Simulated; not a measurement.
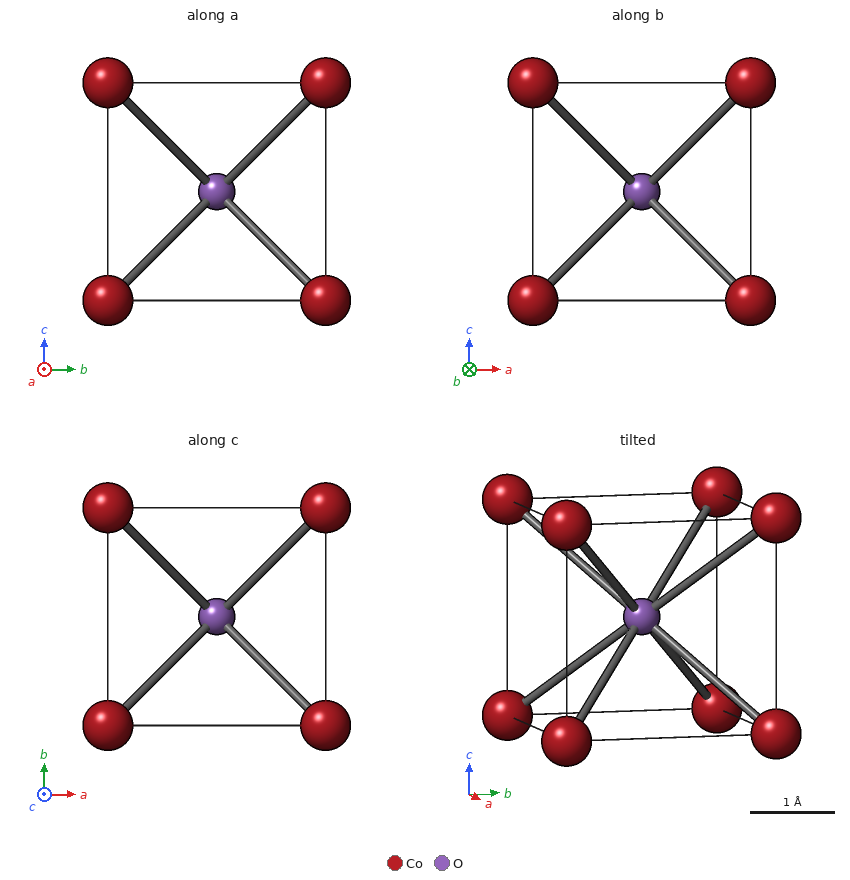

Drawn in the ball-and-stick manner and seen along the a axis, along the b axis, along the c axis and slightly off an axis. Thin lines show the conventional unit cell, with boundary atoms drawn in all their periodic places.

Lattice parameters: a = 2.616 Å, b = 2.616 Å, c = 2.616 Å, α = 90.00°, β = 90.00°, γ = 90.00°. Put a along x and b in the xy plane.

Question: Set out the cell and atoms as a POSCAR file.

Answer:
```
Co O
1.0
     2.616    0.000    0.000
     0.000    2.616    0.000
     0.000    0.000    2.616
Co O
1 1
Direct
  0.0000 0.0000 0.0000
  0.5000 0.5000 0.5000
```

Source of the structure: a structure type filled with these elements by a generator (whether the compound takes this form wasn't checked). Earlier steps of the study may have refined or changed the cell and positions. A calculation with the program used it as input.

A run of the PBE single point behind this (4 atoms in its input) needed 7.2 s of wall time on one thread of Arm Neoverse V2, with a peak memory of 0.4 GiB. The host was shared, so the time is rough. The program was a development build.
